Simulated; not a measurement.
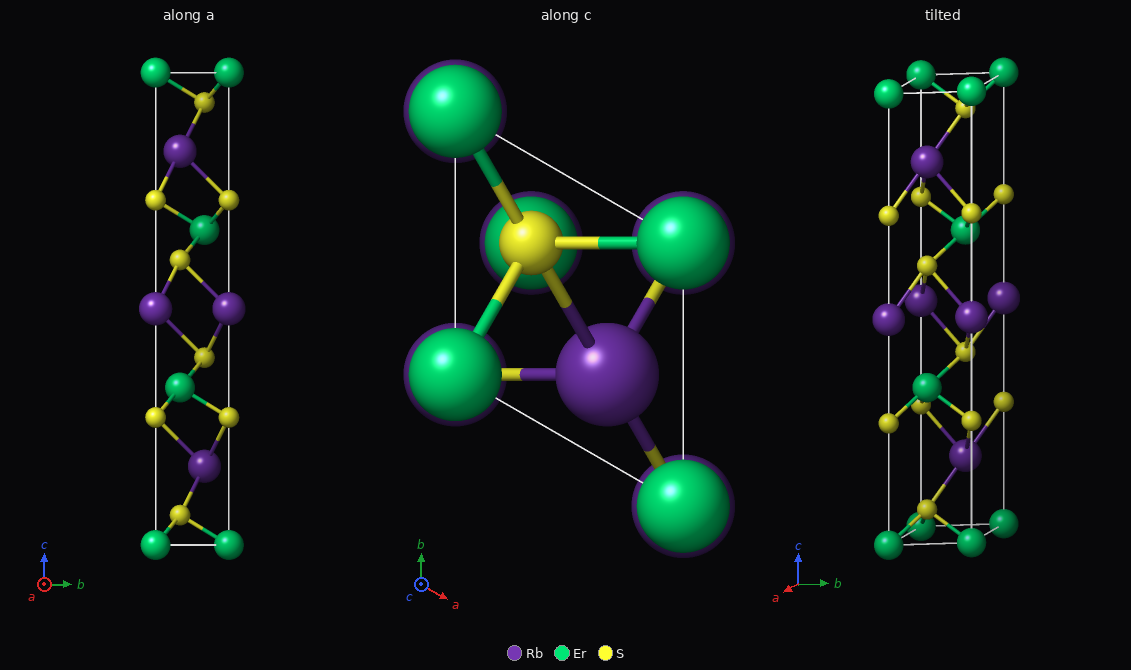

This ball-and-stick model is shown along the a axis, along the c axis and slightly off an axis. The lines enclose the conventional unit cell; boundary atoms appear with their images.

Sticks mark Er–S up to 3.43 Å, Rb–S up to 4.13 Å (cut-off distances).

Q: Work out the formula from the picture.

A: RbErS2. The cell holds 3 Rb, 3 Er, 6 S, counting shared atoms by their share.

Q: What lattice type does the structure have?

A: Rhombohedral (trigonal R) lattice; the crystal system is trigonal.

Q: State the space group and its number.

A: R-3m (No. 166), with Rb on 3b, Er on 3a and S on 6c.

Q: Identify the structure type.

A: Α-NaFeO₂ type.

Q: Is the bonded network molecular, chain-like, layered or three-dimensional?

A: With all bonds counted the structure is a three-dimensional framework. Leaving out the bonds to Rb, what remains is ErS2 layers parallel to (001).

Its origin is a structure type known for this compound. Earlier steps of the study may have refined or changed the cell and positions. A calculation with the program used it as input.

Cost: the run behind this (4 atoms in its input, 3 SCF iterations) took 40 s (wall time) on 4 threads (processor not recorded). Launch command: `dft run input.yaml --threads 4 --pin off --max-ram 4096MiB --backend cpu --events-out ev --progress --plain --runs-dir out`. The program was a development build.
